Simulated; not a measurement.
AlInAs$_{2}$

```
CELL_PARAMETERS angstrom
4.16079 0.00000 0.00000
0.00000 4.16079 0.00000
0.00000 0.00000 5.88934
ATOMIC_POSITIONS crystal
Al 0.00000 0.00000 0.00000
As 0.00000 0.50000 0.22853
In 0.50000 0.50000 0.50000
As 0.50000 0.00000 0.77147
```

Space group P-4m2; started from the ordered alloy on zincblende lattice prototype, which need not be the ambient phase.

Computed with DFT, PBEsol, plane waves, PAW.

Q: Predict the valence pseudo-density and electron localisation function between the atoms.

A: In–As (2.62 Å): the density is about 0.41 e/Å³ at the midpoint; the ELF is about 0.55 at the midpoint.

Q: Metal or insulator at this level of theory?

A: It is gapped, with a Kohn–Sham gap of 0.59 eV at the computed k-points, an upper bound to the gap of this method.

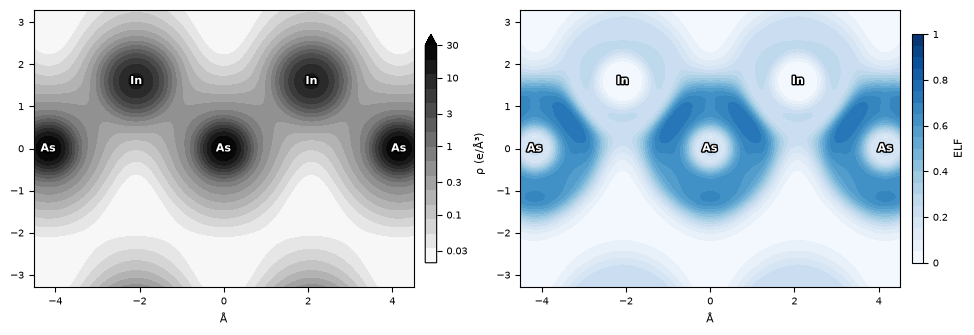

Computed valence pseudo-density and electron localisation function on the (010) plane of the conventional cell, in this order. 

Cost: the PBEsol single point behind this (4 atoms in its input) took 0.96 s of wall time on 4 threads (processor not recorded). The command was `dft run input.yaml --threads 4 --pin off --max-ram 3686MiB --backend cpu --events-out ev --progress --plain --runs-dir out`. The program was a development build.
